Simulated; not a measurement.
Si

```cif
data_structure
_symmetry_space_group_name_H-M 'P 1'
_symmetry_Int_Tables_number 1
_cell_length_a 2.5323
_cell_length_b 2.5323
_cell_length_c 2.5323
_cell_angle_alpha 90.000
_cell_angle_beta 90.000
_cell_angle_gamma 90.000
_cell_volume 16.24
loop_
_atom_site_label
_atom_site_type_symbol
_atom_site_fract_x
_atom_site_fract_y
_atom_site_fract_z
_atom_site_occupancy
Si1 Si 0.00000 0.00000 0.00000 1
```

Space group Pm-3m; a structure generated by program, which may or may not match a known phase.

Theory: DFT PBE, scalar-relativistic, plane waves, PAW.

### What can the converged valence pseudo-density and electron localisation function tell about the bonding?

Si–Si (2.53 Å): the density is about 0.39 e/Å³ at the midpoint; the ELF peaks at about 0.85 between the atoms.

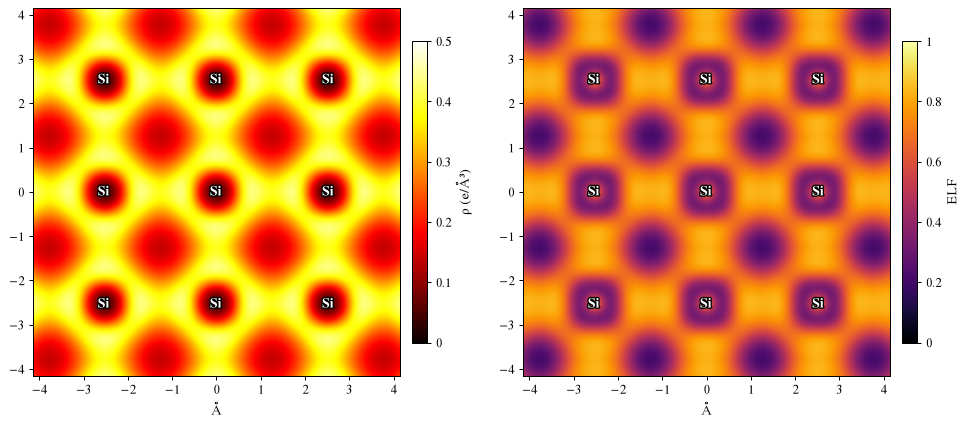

Computed valence pseudo-density and electron localisation function on the (010) plane of the conventional cell, in this order. 

In a PAW calculation such maps are meaningful between the atoms, not at the nuclei.

The PBE single point behind this took 17 s on one thread of Arm Neoverse N1, with a peak memory of 0.31 GiB. Launch command: `dft run input.yaml --threads 1 --pin off --max-ram 2560MiB --backend cpu --events-out ev --progress --plain --runs-dir out`. The host was shared with other jobs. The program was a development build.
